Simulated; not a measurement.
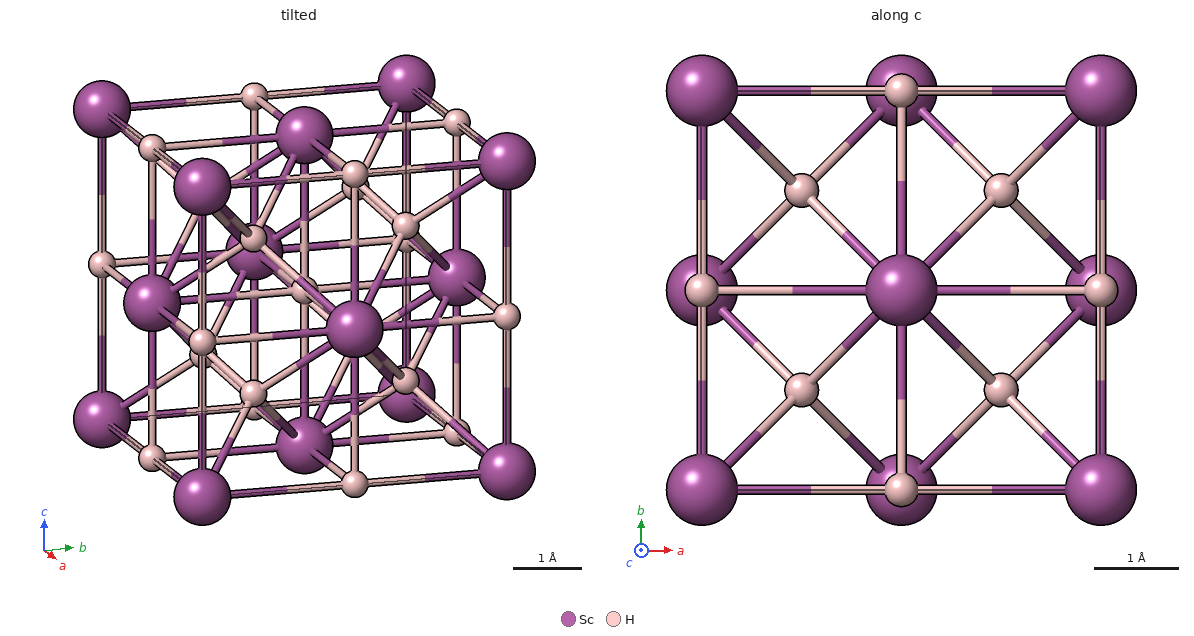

A ball-and-stick picture of a crystal structure, seen slightly off an axis and along the c axis. One conventional unit cell is framed, with atoms on its boundary repeated.

ScH$_{3}$, D0₃ (BiF₃ or Fe₃Al type), space group Fm-3m (No. 225), a = 4.760 Å, b = 4.760 Å, c = 4.760 Å, α = 90.00°, β = 90.00°, γ = 90.00°. The cell started as a structure type filled with these elements by a generator (whether the compound takes this form wasn't checked). Earlier steps of the study, as a rule a relaxation of our own, may have changed the cell and positions, so they can lie some per cent off the listed ones. The program was used for an electronic-structure calculation on it.

This one geometry was computed with an electronic-structure code (DFT, plane waves, PAW) at five levels of theory: PBE, r2SCAN, LDA, PBEsol and PBE with spin-orbit coupling.

Question: Which level gives the highest pressure at this volume, and what does that say about its equilibrium volume?

Answer: Highest: PBE (0.0 GPa) and PBE with spin-orbit coupling (0.0 GPa), which points to the largest equilibrium volume. Lowest, with the smallest volume: LDA (-7.0 GPa). Levels within 0.5 GPa of each other can't be told apart.

Question: How does the band gap change with the level of theory?

Answer: All levels give a metal.

Question: Collect the results in a table.

Answer:
| level | cutoff (eV) | k-mesh of the run's cell | gap (eV) | pressure (GPa) |
| --- | --- | --- | --- | --- |
| PBE | 420 | 12×12×12 | metal | 0.0 |
| r2SCAN | 500 | 12×12×12 | metal | -0.9 |
| LDA | 420 | 12×12×12 | metal | -7.0 |
| PBEsol | 420 | 12×12×12 | metal | -3.9 |
| PBE with spin-orbit coupling | 420 | 12×12×12 | metal | 0.0 |

Gaps are taken on the k-mesh or band path of each run.

Wall time of the runs with 4 atoms in the input: LDA single point, 0.8 s; PBEsol single point, 0.81 s; r2SCAN single point, 2.1 s; PBE single point with spin-orbit coupling, 4.7 s; PBE single point, 9.4 s. They ran on 2 threads of Arm Neoverse V2. Launch command: `dft run input.yaml --threads 2 --pin off --max-ram 2662MiB --backend cpu --events-out ev --progress --plain --runs-dir out`. The times give a sense of scale, and aren't a controlled comparison. The hosts were shared with other jobs. The program was a development build.
